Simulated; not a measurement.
WCl2

Input file:

```
crystal:
  lattice:
    - [3.11535008, 0.0, 0.0]
    - [-1.55767504, 2.6979723109, 0.0]
    - [0.0, 0.0, 7.2497135497]
  atoms:
    - { symbol: W, position: [0.0, 0.0, 0.0] }
    - { symbol: Cl, position: [0.3333333333, 0.6666666667, 0.2408820052] }
    - { symbol: Cl, position: [0.6666666667, 0.3333333333, 0.7591179948] }
basis:
  ecutwfc: 420
kpoints:
  mp_grid: { grid: [12, 12, 6] }
hamiltonian:
  xc: pbe
scf:
  occupations: { method: gaussian, width: 0.1 }
output:
  forces: true
  stress: true
  eigenvalues: true
  write_density: true
  write_potential: true
  elf: true
  volumetric_format: npy
relax:
  adjacent_minimum: "off"
  f_tol: 0.01
  max_steps: 80
  cell: { stress_tol: 0.05 }
```

Run with:

```sh
dft run input.yaml --threads 1 --pin off --max-ram 2560MiB --backend cpu --events-out ev --progress --plain --runs-dir out
```

Below, planes, directions and counts refer to the conventional cell (a = 3.11 Å, b = 3.11 Å, c = 7.74 Å, α = 90.00°, β = 90.00°, γ = 120.00°).

The fields are those of the relaxed geometry.

Space group P-3m1; a generated structure, not necessarily the stable one.

Level of theory: DFT PBE, scalar-relativistic, plane waves, PAW.

Core electrons are frozen (PAW), and the valence fields are smoothed inside the atomic spheres.

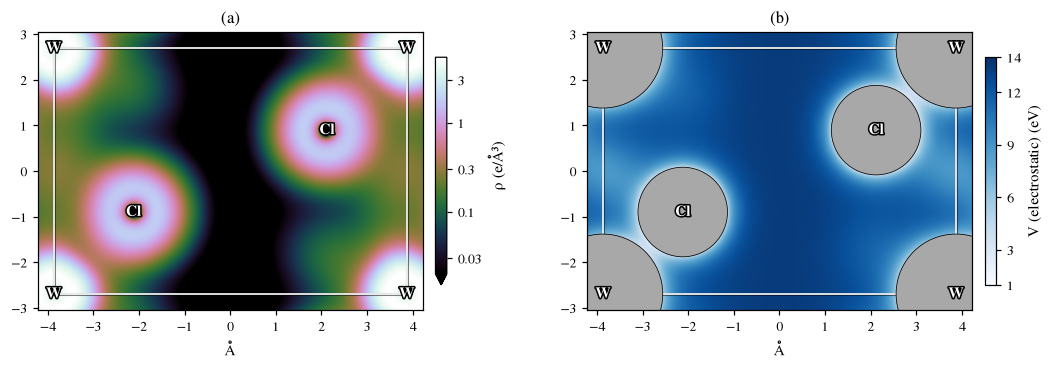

Figure 1. (a) valence electron density; (b) electrostatic potential (local pseudopotential plus Hartree) felt by an electron on the (110) plane of the conventional cell. Grey discs cover the atomic cores in the potential map.

**Describe what can be read from this map.**

The plane passes through W and Cl nuclei.
W–Cl (2.51 Å): ρ is about 0.42 e/Å³ halfway.
Between the atoms the lowest density in this plane is 0.003 e/Å³.
Outside the cores the potential energy rises away from the atoms and is highest about 2.2 Å from the nearest atoms; its zero is arbitrary.

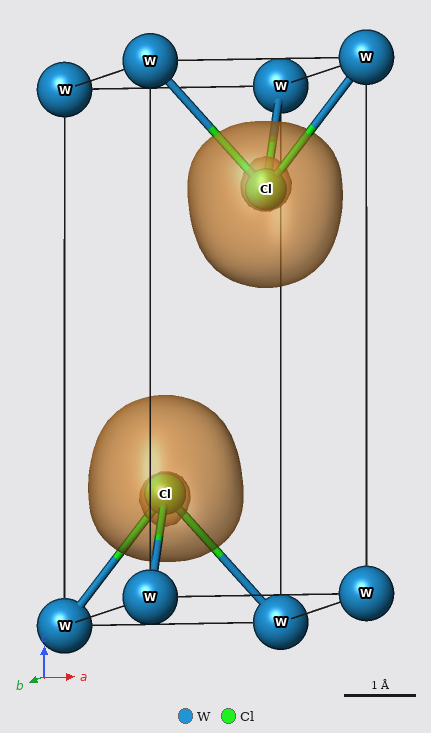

Figure 2. Isosurface of the electron localisation function at 0.65 (orange), seen at an oblique angle. Core shells and regions of very low density are left out. Sticks mark near contacts.

**What do the ELF domains correspond to?**

At this value the surface marks out two regions wrapped around Cl (the valence shell of each), counted in one cell of 3 atoms. Regions shared between cells count once. Profiles from the grid: W–Cl (2.51 Å): the ELF peaks at about 0.85 in the valence shell of Cl, 0.8 Å from its nucleus, and is about 0.25 at the midpoint.

**Does the calculation make it a metal, or give it a gap?**

It has no gap at the Fermi level in this calculation; for some compounds with open d or f shells that is a failure of the functional, or of the magnetic order tried, and not a property.

Cost: the PBE cell relaxation behind this (3 atoms in its input) took 2.5 min of wall time on one thread of AMD EPYC (Zen 3), with a peak memory of 0.44 GiB. The host was shared, so the time is rough. The program was a development build.
